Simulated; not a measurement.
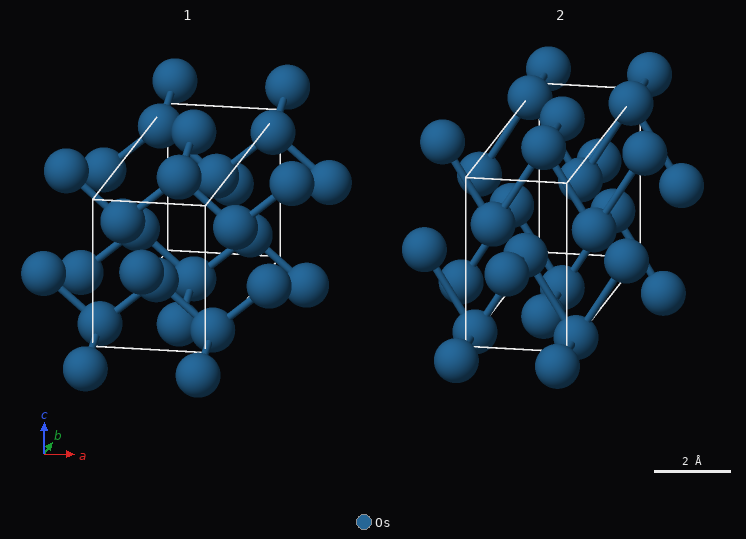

Two geometries of solid Os (built on the black phosphorus_64 type) (coarse preliminary run), drawn at one scale. One is the start of a relaxation, the other its converged end. Style: ball-and-stick. Shown: the conventional cell (2 times the calculation's cell), slightly off an axis. Lengths and directions refer to the drawn axes.

These are results of an electronic-structure code, DFT PBEsol, scalar-relativistic, plane waves, PAW, not measurements. (plane-wave cutoff 420 eV; k-point mesh 6 × 6 × 4; occupations gaussian; smearing width 0.1 eV; no spin polarisation; cell and atoms relaxed; force threshold 0.04 eV/Å; at most 70 steps)

Question: Which geometry has the lower energy?

Answer: Structure 2 is the relaxed one. Case: black phosphorus type (Cmce, No. 64). The largest moves relative to the cell, 0.44 Å, are those of Os atoms. Cell: a 3.042 → 2.728 Å (−10.3 %), b 9.651 → 9.473 Å (−1.8 %), c 4.026 → 4.627 Å (+14.9 %). Volume +1.1 %. Among the contacts that change: Os–Os 3.383 → 2.717 Å, Os–Os 1.993 → 2.569 Å, Os–Os 2.026 → 2.394 Å, Os–Os 3.132 → 2.804 Å. Among the angles between lasting bonds that change: Os–Os–Os 99.5° → 64.1°, Os–Os–Os 103.4° → 92.8°. The space group stays Cmce (No. 64). After 11 accepted moves (15 points after the start) the energy has fallen by 18.425 eV per cell of the calculation. Largest force component: 18 eV/Å at the start, 0.0013 eV/Å at the end. Pressure: 197.66 GPa at the start and 0.02 GPa at the end. The line search rejected the trial steps at points 7, 10 of the run, counted from 0. The SCF was repeated twice at an unchanged geometry on a basis and grid sized afresh for the cell, which shifted the energy by 13.1 meV per cell of the calculation at most. The run took about 80 core-seconds on a shared host.

Limits of the set-up: the k-point mesh may be coarse for a cell with partly filled bands.
